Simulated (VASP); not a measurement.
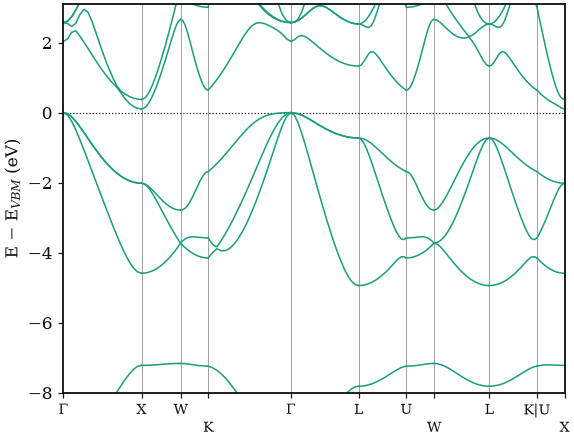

Band structure. Energies are counted from the top of the valence band.

System: antifluorite-type Mg2Si, space group Fm-3m, 3 atoms in the primitive cell.

Space group Fm-3m (No. 225). a = 6.250 Å, b = 6.250 Å, c = 6.250 Å, α = 90.00°, β = 90.00°, γ = 90.00°
```csv
atom,site,symmetry,x,y,z
Si,4a,m-3m,0.0000,0.0000,0.0000
Mg,8c,-43m,0.2500,0.7500,0.7500
```

VASP 6.6.1; LDA, VASP PAW LDA potentials, release 64 (Si, Mg), no spin polarisation, no spin-orbit coupling, 8×8×8 k mesh, 520 eV cutoff.

Question: Read off the fundamental gap and say whether it is direct.

Answer: The material is gapped. The gap along this path is 0.10 eV and indirect, from the valence-band top at Γ to the conduction-band bottom at X; the smallest direct gap is 2.03 eV, at Γ.

Question: How much do the top valence band and the lowest conduction band disperse along the path?

Answer: The top valence band spans 2.8 eV and the lowest conduction band 2.6 eV.

Question: What are the direct gaps at L, Γ and X?

Answer: The direct gaps are 2.05 eV at L, 2.03 eV at Γ and 2.12 eV at X.

LDA, GGA and most meta-GGA functionals understate gaps. The cell was built by a generator and needn't be a form met in nature.

Time and hardware: the LDA band structure behind this (3 atoms in its input) took 44 s on one MPI rank of Intel Xeon Platinum 8488C (Sapphire Rapids). Command: `mpirun -np 1 vasp_std > vasp.out`. The host was shared with other jobs, which can slow a run.
